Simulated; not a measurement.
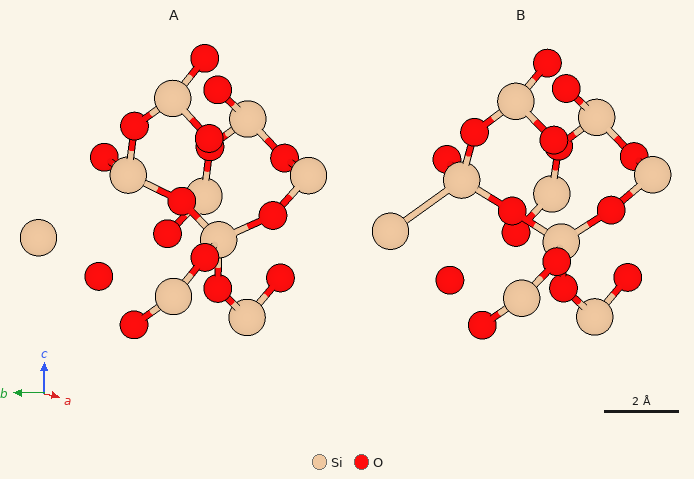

Two geometries of a defect cell of composition Si₂₄O₄₇, drawn at one scale. One is the start of a relaxation, the other its converged end. The picture is a ball-and-stick view of the atoms within 4.2 Å of the atom that moves most (axes of the cell of the calculation, reduced to other axes (origin shifted)), seen from a free direction. Lengths and directions refer to the drawn axes.

The calculation used an electronic-structure code, DFT, PBEsol, PAW, plane waves. Set-up: plane-wave cutoff 420 eV; k-point mesh 1 × 1 × 1; mesh shifted by (0.25, 0.25, 0.25); no spin polarisation; atoms relaxed in a fixed cell; force threshold 0.03 eV/Å; at most 80 steps.

### Which geometry has the lower energy?

Structure B is the relaxed one. After 6 geometry steps the energy has fallen by 2.414 eV per cell of the calculation. The largest force component goes from 3.9 to 0.014 eV/Å. The atom that moves furthest is an O atom (0.57 Å along [−1 3 −2]). By element the largest moves are O 0.57 Å, Si 0.43 Å. The cell stays as it was. Among the contacts that change: Si–Si 3.062 → 2.440 Å, O–Si 1.540 → 1.619 Å, O–Si 1.575 → 1.639 Å, O–Si 1.584 → 1.618 Å. New near contacts form, among them: Si–Si (3.06 → 2.44 Å). Among the angles between lasting bonds that change: Si–O–Si 142.8° → 158.3°, Si–O–Si 144.8° → 159.5°, O–Si–O 111.0° → 105.1°.

The PBEsol relaxation behind this (71 atoms in its input) took 4.5 s (wall time) on one NVIDIA GB200 GPU, with 8 threads of Arm Neoverse V2. Launch command: `dft run in.yaml --threads 8 --pin off --max-ram 118750MiB --runs-dir r --events-out ev --progress --plain --backend cuda --devices 0, --max-vram 170GiB`. The host was shared, so the time is rough. The program was a development build.
